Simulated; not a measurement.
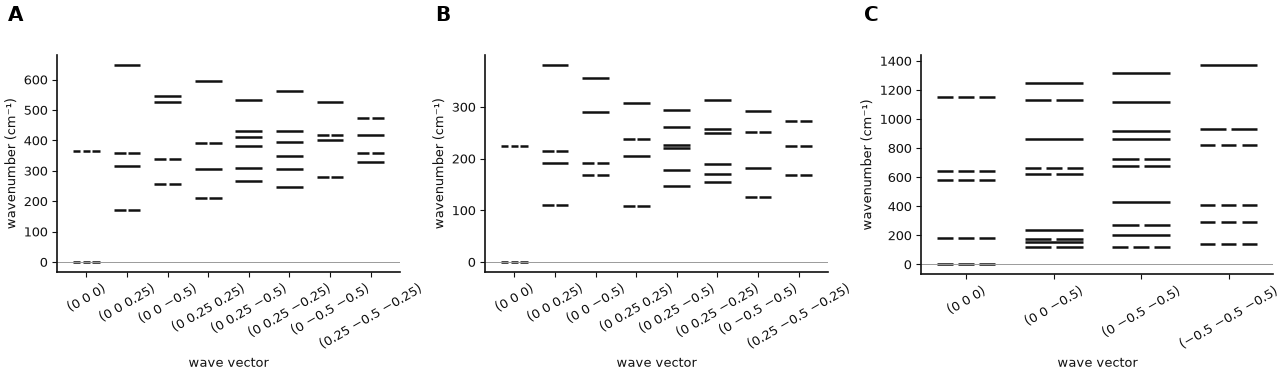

Each panel shows the phonon frequencies at several wave vectors (in fractions of the reciprocal vectors of the given cell) for one of these solids: KMgH₃, Pm-3m (No. 221), 13.0 Å³/atom; MgO, Fm-3m (No. 225), 9.6 Å³/atom; MgS, Fm-3m (No. 225), 17.9 Å³/atom.

Method: harmonic phonon frequencies at the irreducible points of a q mesh with atoms at rest in the given cell, q in fractions of the reciprocal cell vectors, no long-range term at q = 0, imaginary frequencies are negative, the first points where there are many; plane waves with PAW datasets. Level: PBE, no spin polarisation.

### Match the panels to the solids.

A is MgO (modes from 0.0 to 647.2 cm⁻¹); B is MgS (modes from 0.0 to 380.6 cm⁻¹); C is KMgH₃ (modes from 0.0 to 1369.2 cm⁻¹).

Cost: 3 timed runs behind this (PBE phonon) took 2.3 to 4.6 min of wall time each, on one thread of various Arm Neoverse and Intel Xeon processors. The hosts were shared with other jobs. The program was a development build.
